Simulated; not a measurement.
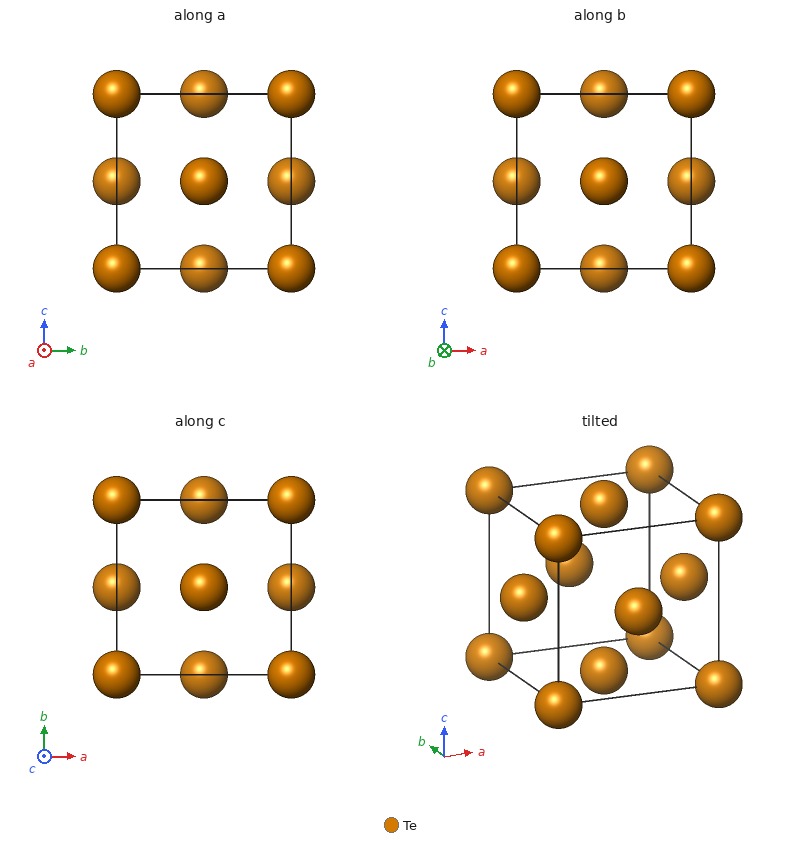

Crystal structure, spheres-only style, seen along the a axis, along the b axis, along the c axis and slightly off an axis. One conventional unit cell is framed, with atoms on its boundary repeated.

Lattice parameters: a = 4.729 Å, b = 4.729 Å, c = 4.729 Å, α = 90.00°, β = 90.00°, γ = 90.00°. Put a along x and b in the xy plane.

### Set out the cell and atoms as a POSCAR file.

```
Te
1.0
     4.729    0.000    0.000
     0.000    4.729    0.000
     0.000    0.000    4.729
Te
4
Direct
  0.0000 0.0000 0.0000
  0.0000 0.5000 0.5000
  0.5000 0.0000 0.5000
  0.5000 0.5000 0.0000
```

It goes back to a structure type filled with this element by a generator (whether the element takes this form wasn't checked). Earlier steps of the study may have refined or changed the cell and positions. It was run through an electronic-structure code as a DFT input.

The run behind this took 1.6 s of wall time on 2 threads (processor not recorded). The program was a development build.
